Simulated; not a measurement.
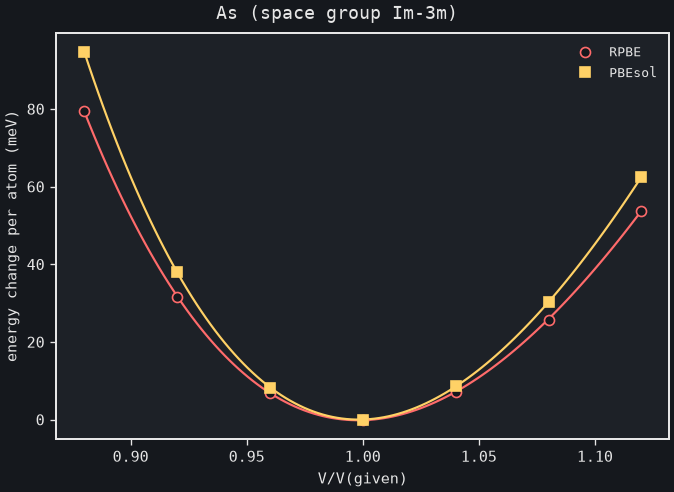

The picture above shows the energy change per atom against V/V(given), with one curve for each functional, for As (space group Im-3m).

How it was computed, with an electronic-structure code: plane-wave DFT, scalar-relativistic PAW made under PBE with cores redone for the functional, no dispersion; the given relaxed cell is scaled uniformly, energy at zero smearing counts from the unscaled cell, pressure at the given Fermi-Dirac smearing is positive in compression. All runs: no spin polarisation.

```tsv
setting	value
wave cutoff	420 eV
smearing width	0.1 eV
k mesh	15×15×15
```

V(given) differs: RPBE 19.43 Å³/atom, PBEsol 18.13 Å³/atom.

Q: Order the curves by fitted bulk modulus, smallest first.

A: RPBE 74.2, PBEsol 93.2 GPa.

The computed values:

RPBE:
```csv
V/V(given),energy change per atom (meV)
0.88,79.47
0.92,31.65
0.96,6.92
1.00,0.00
1.04,7.14
1.08,25.73
1.12,53.84
```

PBEsol:
```csv
V/V(given),energy change per atom (meV)
0.88,94.72
0.92,38.09
0.96,8.24
1.00,0.00
1.04,8.58
1.08,30.26
1.12,62.47
```

Wall-clock times: PBEsol equation of state (7 runs), 0.47 to 0.65 s each on 2 threads of Intel Xeon 6975P-C (Granite Rapids); RPBE equation of state (7 runs), 0.67 to 1 s each on 2 threads of Intel Xeon Platinum 8488C (Sapphire Rapids). This isn't a like-for-like benchmark. The hosts were shared with other jobs. The program was a development build.
